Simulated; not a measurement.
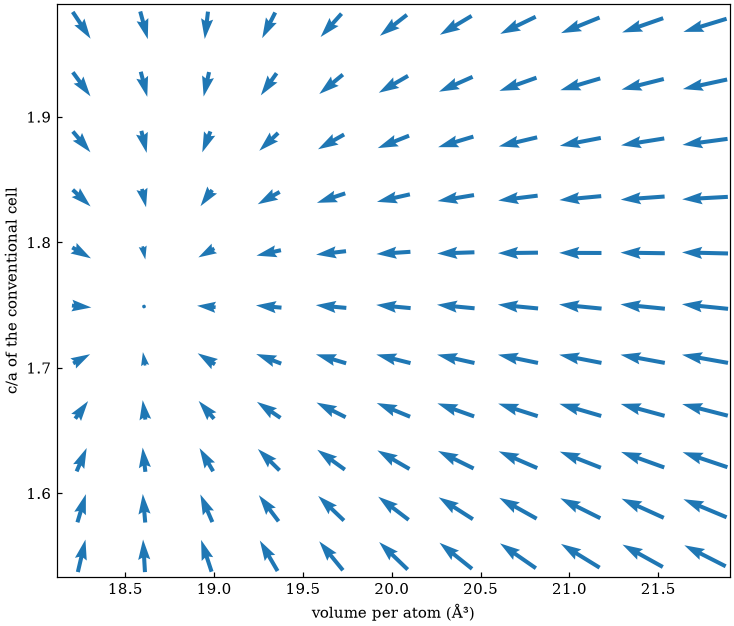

ThSeO (P4/nmm, No. 129; 6 atoms in the cell). The energy is mapped over volume and the cell's shape. First axis: volume per atom. Second axis: c/a of the conventional cell. Nothing is relaxed (fractional coordinates fixed). The grid has 11 × 11 points. Points are written as (first, second). Computed with DFT PBEsol, scalar-relativistic, plane waves, PAW. Settings: cutoff 420 eV, k-mesh 10×10×6 in the order of the run's cell vectors, gaussian smearing 0.05 eV, no spin polarisation.

The picture shows arrows along the force (downhill), their lengths compressed.

The arrows alone are given. Where is the energy lowest?

The arrows converge at (18.605 Å³, 1.749) (read from the interpolated surface).

The energy map of the same scan:

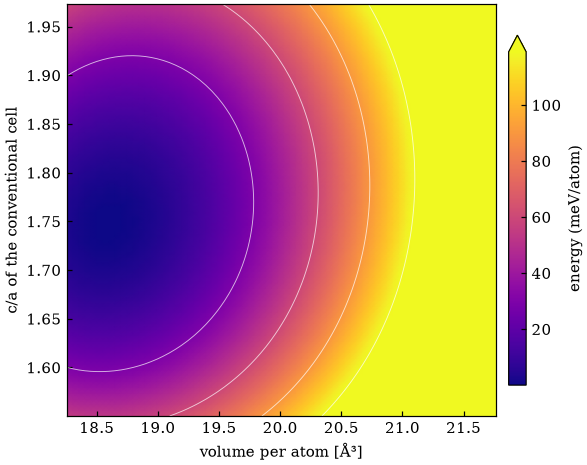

Energies are in meV/atom, from the lowest grid point; between grid points the surface is interpolated.

The run behind this (6 atoms in its input) took 18 min of wall time on 4 threads of Arm Neoverse V1. Command: `dft run input.yaml --threads 4 --pin off --max-ram 10240MiB --backend cpu --events-out ev --progress --plain --runs-dir out`. The host was shared, so the time is rough. The program was a development build.
